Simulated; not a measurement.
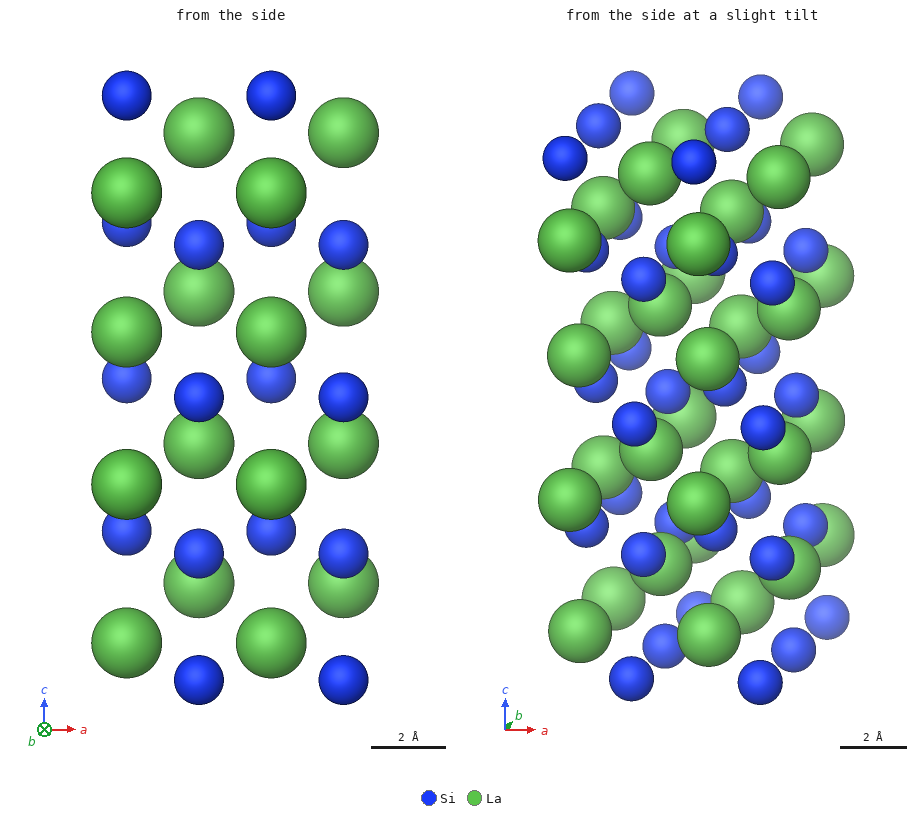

A spheres-only picture of a periodic slab, seen from the side and from the side at a slight tilt. The surface normal points up in side views; the vacuum is left out. 2×2 cells are drawn in the plane, with atoms at the edges repeated.

The cell holds 8 La, 8 Si. The slab was cut from bulk LaSi (Pnma).

What is exposed at the top and at the bottom?

The top face ends in Si, the bottom face in Si. The two faces are alike.

What is the slab's thickness, atom centre to atom centre?

About 16 Å from the lowest to the highest atom.

What is the orientation of the surface?

(1 0 0).

The calculation: unnamed code, DFT PBEsol, scalar-relativistic, plane waves, PAW, with 420 eV cutoff, a 9×6×1 k-point mesh, Gaussian smearing of 0.1 eV, no spin polarisation.

Work functions?

4.35 eV on both faces.

Provenance: a structure type filled with these elements by a generator (whether the compound takes this form wasn't checked); a slab was cut from it. The atoms were relaxed in a fixed cell with DFT PBEsol, scalar-relativistic, plane waves, PAW.

Run time: the PBEsol relaxation behind this (16 atoms in its input) took 9.6 min (wall time) on 4 threads of Arm Neoverse V2, with a peak memory of 2.1 GiB. The command was `dft run input.yaml --threads 4 --pin off --max-ram 10240MiB --backend cpu --events-out ev --progress --plain --runs-dir out`. The host was shared with other jobs. The program was a development build.
